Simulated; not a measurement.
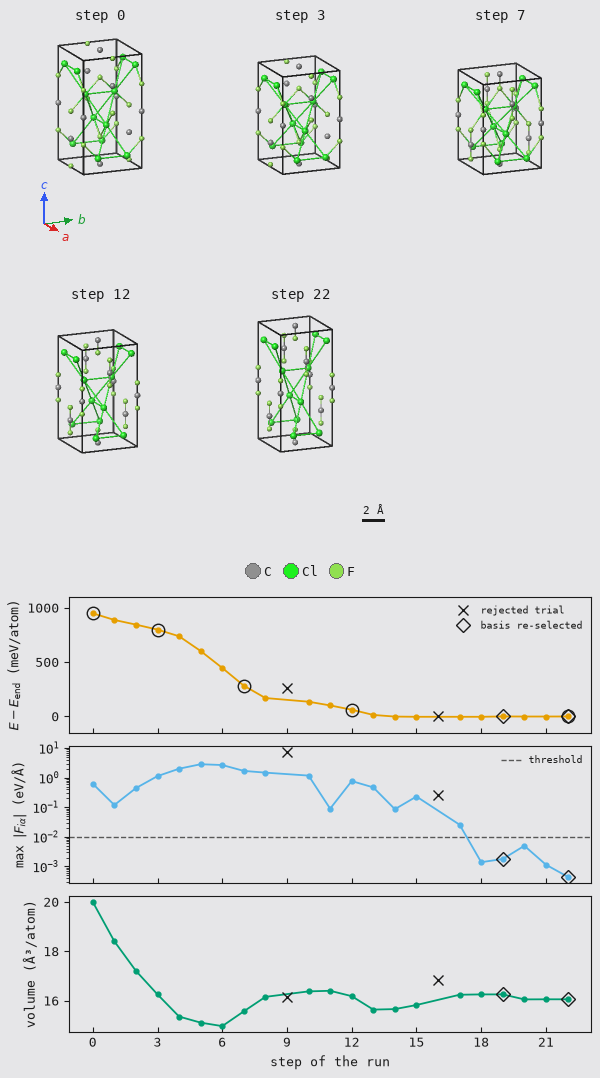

Frames of a relaxation of a crystal of CCl₂F₂ (built on the BaAg2O2-141 type type), marked on the history of the run. A ball-and-stick model of the conventional cell (2 times the calculation's cell), seen slightly off an axis. Lengths and directions refer to the drawn axes.

The calculation used an electronic-structure code, DFT, PBEsol, plane waves, PAW.

Input
```yaml
crystal:
  lattice:
    - [-2.99624833, 2.99624833, 5.57011226]
    - [2.99624833, -2.99624833, 5.57011226]
    - [2.99624833, 2.99624833, -5.57011226]
  atoms:
    - { symbol: C, position: [0.5, 0.5, 0.0] }
    - { symbol: C, position: [0.25, 0.75, 0.5] }
    - { symbol: Cl, position: [0.375, 0.125, 0.25] }
    - { symbol: Cl, position: [0.875, 0.125, 0.25] }
    - { symbol: Cl, position: [0.875, 0.625, 0.75] }
    - { symbol: Cl, position: [0.875, 0.125, 0.75] }
    - { symbol: F, position: [0.00981408, 0.50981408, 0.5] }
    - { symbol: F, position: [0.25981408, 0.25981408, 0.0] }
    - { symbol: F, position: [0.74018592, 0.74018592, 0.0] }
    - { symbol: F, position: [0.49018592, 0.99018592, 0.5] }
kpoints:
  mp_grid: { grid: [6, 6, 6] }
hamiltonian:
  xc: pbesol
scf:
  occupations: { method: fermi_dirac, width: 0.03 }
relax:
  f_tol: 0.01
  cell: {}
  max_steps: 120
```

Launched with:
```bash
dft run input.yaml --threads 4 --pin off --max-ram 4608MiB --backend cpu --events-out ev --progress --plain --runs-dir out
```

**What happens along the run?**

The largest moves relative to the cell, 1.49 Å, are those of F7, F8, F9 and F10. F9 goes along −c. Cl and C stay in place. Cell: a = b 5.992 → 5.307 Å (−11.4 %), c 11.140 → 11.405 Å (+2.4 %). Volume −19.7 %. Near-neighbour distances that change, for instance: C1–F8 2.676 → 1.252 Å, Cl3–F10 2.121 → 3.303 Å, Cl3–Cl6 2.996 → 2.653 Å, Cl3–Cl4 3.499 → 3.413 Å. New near contacts form, among them: C1–F8 (2.68 → 1.25 Å), C1–F9 (2.68 → 1.25 Å), C2–F10 (2.68 → 1.25 Å), C2–F7 (2.68 → 1.25 Å). The space group stays I4_1/amd (No. 141). After 18 accepted moves (22 points after the start) the energy has fallen by 950 meV per atom. Largest force component: 0.62 eV/Å at the start, 0.00045 eV/Å at the end. Pressure: −5.63 GPa at the start and −0.04 GPa at the end. The line search rejected the trial steps at points 9, 16 of the run, counted from 0. At 2 points the geometry stayed and the basis and grid were re-selected for the new cell (energy shift of 3.2 meV per atom at most each time). Energy changes below include the shifts from bases selected anew. From step 0 to 3: F atoms move most (0.14 Å), volume −18.7 %, energy −150 meV per atom. From step 3 to 7: F atoms move most (0.56 Å), volume −4.2 %, energy −516 meV per atom. From step 7 to 12: F atoms move most (0.37 Å), volume +3.9 %, energy −221 meV per atom. From step 12 to 22: F atoms move most (0.16 Å), volume −0.8 %, energy −62.3 meV per atom.

| step | E − E(0), meV/atom | largest force component, eV/Å | pressure, GPa | volume, Å³/atom | note |
| --- | --- | --- | --- | --- | --- |
| 0 | 0.00 | 0.6249 | -5.63 | 20.002 |  |
| 1 | -61.18 | 0.1190 | -3.73 | 18.408 |  |
| 2 | -104.11 | 0.4446 | -1.53 | 17.211 |  |
| 3 | -150.02 | 1.1296 | 0.75 | 16.257 |  |
| 4 | -211.38 | 2.0081 | 4.51 | 15.361 |  |
| 5 | -347.20 | 2.8471 | 6.21 | 15.114 |  |
| 6 | -502.90 | 2.6757 | 7.67 | 14.973 |  |
| 7 | -666.40 | 1.6949 | 4.22 | 15.572 |  |
| 8 | -780.12 | 1.4794 | 0.25 | 16.158 |  |
| 9 | -684.34 | 7.1207 | 12.77 | 16.142 | rejected |
| 10 | -814.03 | 1.1763 | -0.65 | 16.380 |  |
| 11 | -848.39 | 0.0898 | 0.27 | 16.404 |  |
| 12 | -887.65 | 0.7679 | 1.09 | 16.187 |  |
| 13 | -935.86 | 0.4692 | 1.08 | 15.642 |  |
| 14 | -950.95 | 0.0862 | 0.39 | 15.662 |  |
| 15 | -952.97 | 0.2306 | 1.01 | 15.828 |  |
| 16 | -949.95 | 0.2513 | -1.20 | 16.826 | rejected |
| 17 | -952.98 | 0.0257 | -0.04 | 16.244 |  |
| 18 | -952.96 | 0.0014 | 0.00 | 16.258 |  |
| 19 | -949.79 | 0.0018 | -0.32 | 16.258 | same geometry, new basis |
| 20 | -950.50 | 0.0050 | 0.02 | 16.056 |  |
| 21 | -950.48 | 0.0011 | 0.00 | 16.060 |  |
| 22 | -950.00 | 0.0005 | -0.04 | 16.060 | same geometry, new basis |

Limits of the set-up: without a dispersion correction the spacing of layers or molecules that only dispersion holds together is unreliable.

Time and hardware: a run of the PBEsol relaxation behind this (10 atoms in its input) took 73 s on 4 threads of Arm Neoverse V2, with a peak memory of 0.65 GiB. The host was shared with other jobs. The program was a development build.
